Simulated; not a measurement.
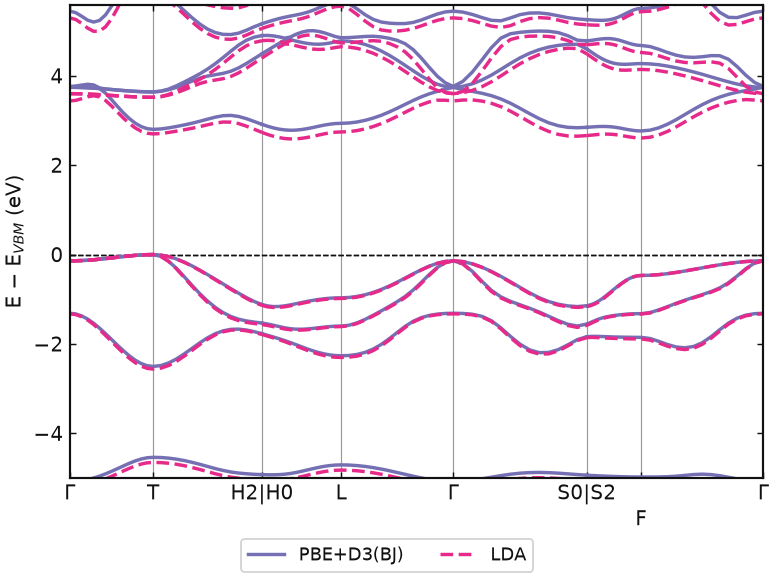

Band structures of YSeF, space group R3m, 3 atoms in the cell, by two methods on the same cell. Each is counted from its own valence-band top.

How do the methods compare?

Answer. PBE+D3(BJ) gives a gap of 2.77 eV along the path and LDA gives a gap of 2.59 eV along the path. Over the top 3 filled bands the two differ by 0.02 eV on average.

Settings. PBE+D3(BJ): DFT PBE+D3(BJ), scalar-relativistic, plane waves, PAW, no spin polarisation, 6×6×6 k mesh, 420 eV cutoff, Gaussian smearing of 0.02 eV. LDA: DFT LDA, scalar-relativistic, plane waves, PAW, no spin polarisation, 6×6×6 k mesh, 420 eV cutoff.

The structure is an invented one, so it need not be a known or stable phase.

Timing: of two timed runs behind this (inputs of 3 atoms), the shorter took 38 s of wall time and the longer 42 s, on one thread of Arm Neoverse V1. The hosts were shared, so the times are rough. The program was a development build.
